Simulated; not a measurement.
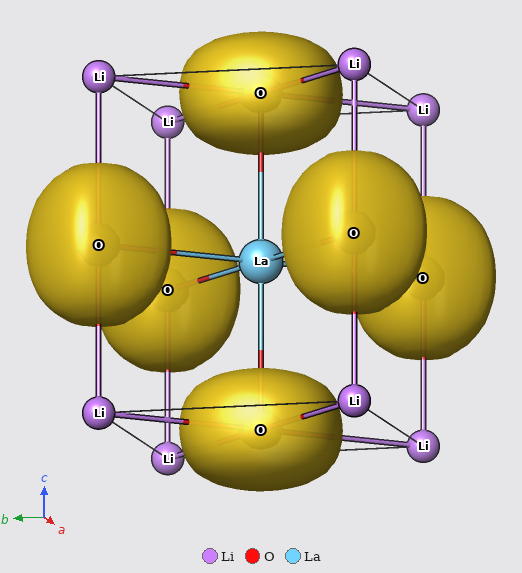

*LiLaO$_{2}$. Isosurface of the electron localisation function at 0.6 (yellow), seen at an oblique angle. Only the valence region is drawn (cores and ρ < 0.01 e/Å³ removed). Sticks mark near contacts.*

Space group P4/mmm; started from the I-III-VI2 or I-V-VI2 ordering on rocksalt lattice prototype, which need not be the ambient phase.

Theory: DFT, HSE06 with spin-orbit coupling, plane waves, PAW.

Core electrons are frozen (PAW), and the valence fields are smoothed inside the atomic spheres.

Identify the bonds, lone pairs and shells in this picture.

At this value the surface marks out two regions wrapped around O (the valence shell of each), counted in one cell of 4 atoms. Regions shared between cells count once. Profiles from the grid: Li–O (2.30 Å): the ELF peaks at about 0.85 in the valence shell of O, 0.6 Å from its nucleus, and falls to about 0 next to Li (an ionic contact with no shared pair). La–O (2.30 Å): the ELF is about 0.30 at the midpoint: a largely ionic contact.

Does the calculation make it a metal, or give it a gap?

It is gapped, with a Kohn–Sham gap of 2.6 eV on the k-point mesh, an upper bound to the gap of this method.

The run behind this (4 atoms in its input) took 3.2 min of wall time on 2 threads (processor not recorded). Command: `dft run input.yaml --threads 2 --pin off --max-ram 2211MiB --backend cpu --events-out ev --progress --plain --runs-dir out`. The program was a development build.
